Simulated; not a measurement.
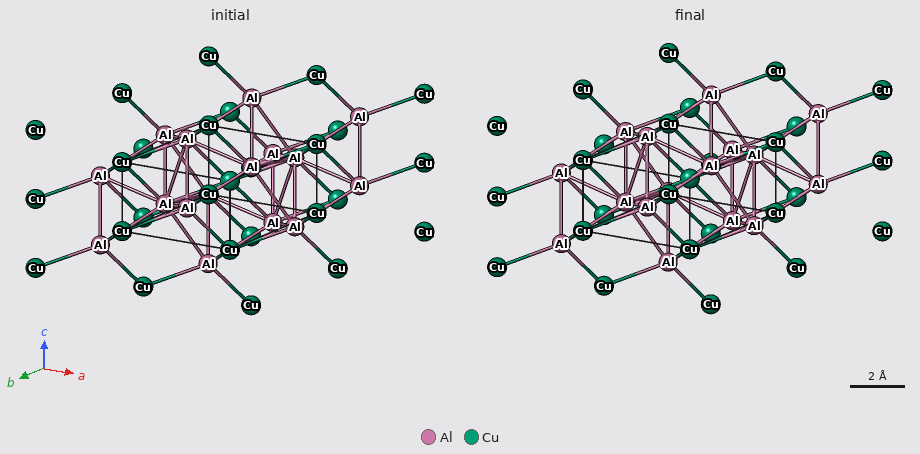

The structure of crystalline Al₂Cu (a generated structure, set up in P-3m1) before (left) and after (right) a relaxation, at one scale.

A ball-and-stick model of the cell of the calculation, repeated 2 × 2 × 2 with one cell outlined, seen from a free direction.

Method: DFT PBE, scalar-relativistic, plane waves, PAW. Set-up: plane-wave cutoff 420 eV; k-point mesh 12 × 12 × 16; occupations gaussian; smearing width 0.1 eV; no spin polarisation; cell and atoms relaxed; force threshold 0.01 eV/Å; at most 80 steps.

> What changed between the two?

The largest moves relative to the cell, 0.009 Å, are those of Al atoms. Cu stays in place. The drawn cell changes as follows: a = b 4.234 → 4.196 Å (−0.9 %), c 2.941 → 3.014 Å (+2.5 %); the volume changes by +0.6 %. Near-neighbour distances that change, for instance: Al–Al 2.941 → 3.014 Å, Al–Cu 2.550 → 2.536 Å, Al–Al 2.842 → 2.851 Å, Al–Al 2.864 → 2.855 Å. The space group stays P-3m1 (No. 164). The energy falls by 1.3 meV per atom in 5 accepted moves (7 points after the start). The largest force component goes from 0.041 to 0.001 eV/Å. Pressure: 0.01 GPa at the start and −0.02 GPa at the end. The line search rejected the trial step at point 3 of the run, counted from 0. At 1 point the geometry stayed and the basis and grid were re-selected for the new cell (energy shift of less than 0.05 meV per atom at most each time). The run took 57 s on 1 thread of Intel(R) Xeon(R) Platinum 8488C (Sapphire Rapids) (shared host), peak memory 0.54 GiB.
